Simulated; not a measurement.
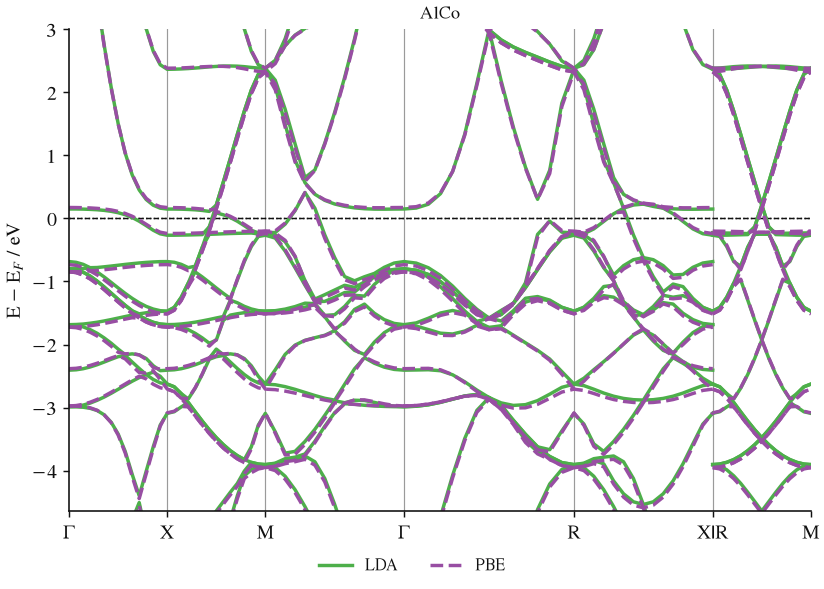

Band structures of AlCo, space group Pm-3m (No. 221), 4 atoms in the cell, by two methods on the same cell. Each is counted from its own Fermi level.

> How do the methods compare?

Both give a metal. The 7 bands that come within 1 eV of the Fermi level differ by 0.04 eV on average and by 0.06 eV at most (between X and M).

Settings. LDA: DFT LDA, scalar-relativistic, plane waves, PAW, no spin polarisation, 16×16×8 k mesh, 420 eV cutoff, Gaussian smearing of 0.1 eV. PBE: DFT PBE, scalar-relativistic, plane waves, PAW, no spin polarisation, 16×16×8 k mesh, 420 eV cutoff, Gaussian smearing of 0.1 eV.

The run has no spin polarisation, so a magnetic state may lie lower.

Of two timed runs behind this (inputs of 4 atoms), the shorter took 2.2 min of wall time and the longer 2.3 min, on one thread of Intel Xeon at 2.5 GHz (Skylake/Cascade Lake). The hosts were shared, so the times are rough. The program was a development build.
